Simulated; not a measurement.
## Electronic structure of MoWSe4 in real space

```
CELL_PARAMETERS angstrom
8.66799 0.00000 0.00000
0.00000 8.67077 0.00000
0.00000 0.00000 3.33311
ATOMIC_POSITIONS crystal
Mo 0.00000 0.50000 0.50000
Mo 0.50000 0.00000 0.50000
W 0.00000 0.00000 0.00000
W 0.50000 0.50000 0.00000
Se 0.21486 0.50000 0.00000
Se 0.71486 0.00000 0.00000
Se 0.00000 0.21402 0.50000
Se 0.50000 0.71402 0.50000
Se 0.00000 0.78598 0.50000
Se 0.50000 0.28598 0.50000
Se 0.28514 0.00000 0.00000
Se 0.78514 0.50000 0.00000
```

Space group Cmmm; a cell that goes back to a database of computed crystals (as listed there, or changed since), not necessarily the ambient phase; started from the AlSbO4-65 prototype, which need not be the ambient phase; computed without spin polarisation.

Method: DFT, PBEsol, plane waves, PAW.

Core electrons are frozen (PAW), and the valence fields are smoothed inside the atomic spheres.

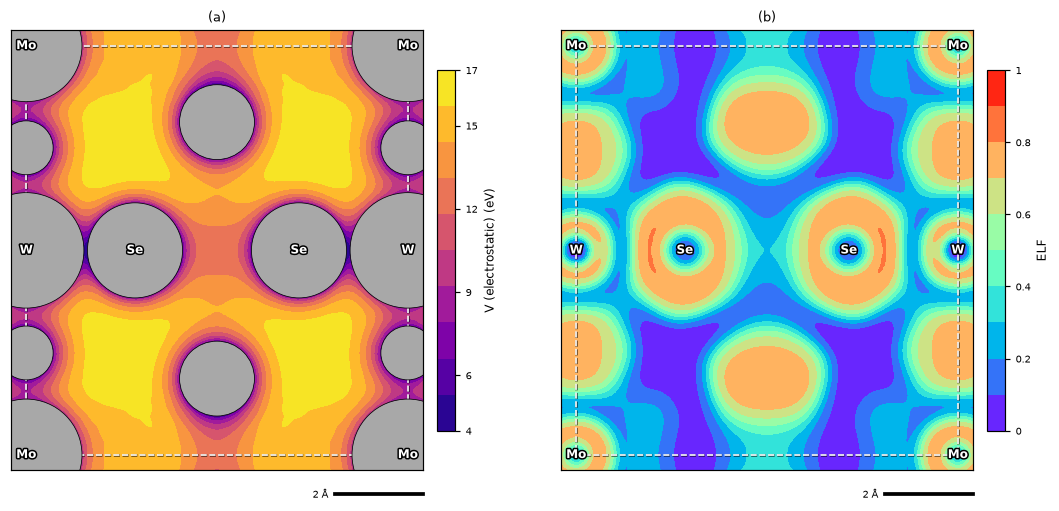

Figure 1. (a) electrostatic potential energy of an electron; (b) electron localisation function on the (011) plane of the conventional cell. Grey discs cover the atomic cores in the potential map.

### Describe what can be read from this map.

- The section cuts through Mo, W and Se sites.
- Atoms just off the plane (Se, 0.7 Å away) can leave unmarked features too.
- W–Se (2.47 Å): the ELF is about 0.40 at the midpoint.
- The features right at Mo and W lie inside the PAW spheres, where the map follows smoothed inner orbitals and isn't to be read closely.
- Outside the cores the potential energy rises away from the atoms and is highest about 2.3 Å from the nearest atoms; its zero is arbitrary.

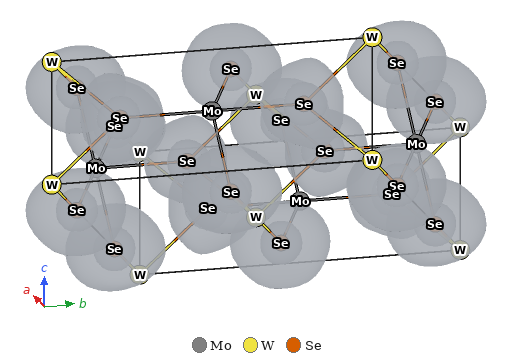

Figure 2. Isosurface of the electron localisation function at 0.65 (grey), seen at an oblique angle. Core shells and regions of very low density are left out. Sticks mark near contacts.

### What do the ELF domains correspond to?

The surface consists of eight regions wrapped around Se (the valence shell of each), counted in one cell of 12 atoms. Any copies at cell faces, edges or corners count once.


 Mo–Se (2.48 Å): the ELF is about 0.35 at the midpoint.

The PBEsol relaxation behind this (6 atoms in its input) took 56 s of wall time on 2 threads of AMD EPYC 7R13 (Zen 3), with a peak memory of 0.79 GiB. Command: `dft run input.yaml --threads 2 --pin off --max-ram 29491MiB --backend cpu --events-out ev --progress --plain --runs-dir out`. The host was shared, so the time is rough. The program was a development build.
